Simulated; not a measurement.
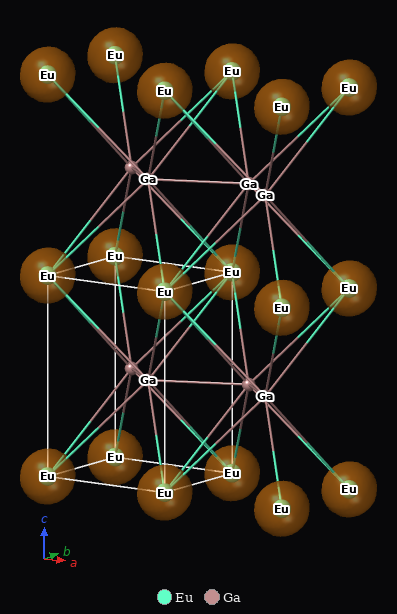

Figure. EuGa2. Isosurfaces of the spin density at +1.5 (orange) and −1.5 e/Å³ (purple), seen slightly off an axis. Sticks mark near contacts.

Space group P6/mmm; started from the AlB2 prototype; Hubbard U of 5 eV on Eu f only; spin-polarised.

The calculation used DFT PBE+U, scalar-relativistic, plane waves, PAW.

Q: Where is the spin, and how is it ordered?

A: The spin density sits on Eu: +7.0 μB in one cell of 3 atoms: parallel moments, as they must be, since the calculation's own cell holds one magnetic site. The cell of the calculation (3 atoms) carries 7.2 μB of net spin moment. Only one sign reaches the isovalue.

Cost: the PBE+U single point behind this (3 atoms in its input) needed 17 s on 4 threads of Arm Neoverse V1, with a peak memory of 1 GiB. The host was shared, so the time is rough. The program was a development build.
